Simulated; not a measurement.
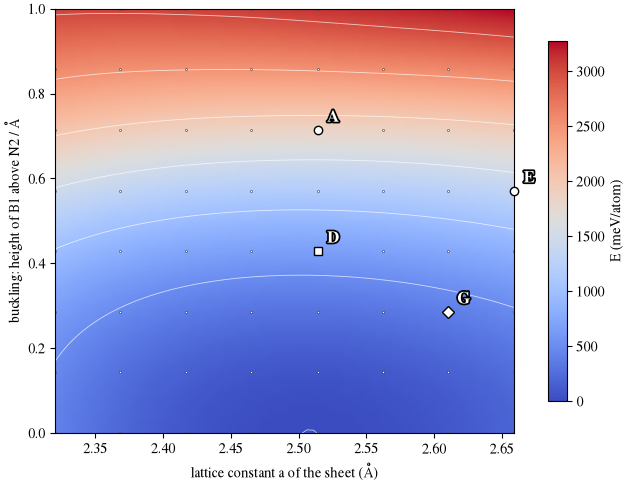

A two-dimensional sheet of BN of the honeycomb type (2 atoms in the cell). The lattice constant and the buckling of a sheet are varied, nothing relaxed. First axis: lattice constant a of the sheet (both vectors scaled alike). Second axis: buckling: height of B1 above N2. The scan uses an 8 × 8 grid. Points are written as (first, second). Energies: meV/atom, counted from the lowest grid point. The calculation used DFT PBE+D3(BJ), scalar-relativistic, plane waves, PAW. Settings: cutoff 420 eV, k-mesh 12×12×1, gaussian smearing 0.02 eV, no spin polarisation.

In the figure: a smooth colour map with a few white contour lines, dots at the grid points, lettered points. Between grid points the surface is interpolated.

Q: Is D the lowest point of the computed grid?

A: No. D lies 667 meV/atom above the lowest grid point, which is at (2.514 Å, 0.000 Å).

Q: What kind of point is each of A, D, G: minimum, saddle, maximum or slope?

A: A: on a slope; D: on a slope; G: on a slope. (In these two coordinates alone; a stationary point may lie a little off the grid point.)

Q: Rank the lettered points by energy, lowest first.

A: G (386 meV/atom), D (667 meV/atom), E (1328 meV/atom), A (1833 meV/atom).

PAW datasets: the set soft_1.

The run behind this (2 atoms in its input) took 4.2 min on one thread of Arm Neoverse V2. Launch command: `dft run input.yaml --threads 1 --pin off --max-ram 3072MiB --backend cpu --events-out ev --progress --plain --runs-dir out`. The host was shared with other jobs. The program was a development build.
